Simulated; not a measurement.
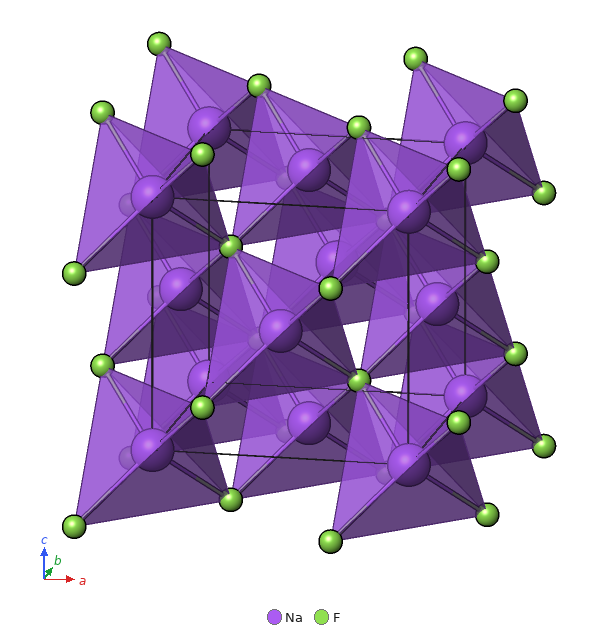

This polyhedral model is shown slightly off an axis. One drawn cell (a repeat of the simulation cell) is framed, with atoms on its boundary repeated. Some atoms of the next cells are drawn as well.

NaF, a = 5.020 Å, b = 5.063 Å, c = 5.020 Å, α = 90.00°, β = 90.00°, γ = 90.00°. Strictly the space group is I-4m2 (No. 119, within 0.01 Å). It is a distorted form of a face-centred cubic structure, space group F-43m (No. 216) within 0.25 Å: zinc blende (sphalerite type). The initial geometry was a structure type filled with these elements by a generator (whether the compound takes this form wasn't checked). The cell was then strained or its atoms displaced on purpose. It went into a calculation with the program.

This one geometry was computed with an electronic-structure code (DFT, plane waves, PAW) at three levels of theory: PBE, HSE06 and r2SCAN. It was relaxed with r2SCAN and then strained.

> Which level gives the highest pressure at this volume, and what does that say about its equilibrium volume?

Highest: PBE (2.7 GPa), which points to the largest equilibrium volume. Lowest, with the smallest volume: r2SCAN (0.7 GPa). Levels within 0.5 GPa of each other can't be told apart.

> How does the band gap change with the level of theory?

PBE: a gap of 5.68 eV, direct; r2SCAN: a gap of 6.31 eV, direct; HSE06: a gap of 7.73 eV, direct.

> Collect the results in a table.

| level | cutoff (eV) | k-mesh of the run's cell | gap (eV) | pressure (GPa) |
| --- | --- | --- | --- | --- |
| PBE | 420 | 8×8×8 | 5.68 | 2.7 |
| HSE06 | 420 | 6×6×6 | 7.73 | 1.4 |
| r2SCAN | 500 | 8×8×8 | 6.31 | 0.7 |

Gaps are taken on the k-mesh, the band path or extra points of each run.

Wall-clock times with 2 atoms in the input: PBE single point, 0.9 s; r2SCAN single point, 2 s; HSE06 single point, 14 s. They ran on 4 threads (processor not recorded). Each time covers all that its run computed. The program was a development build.
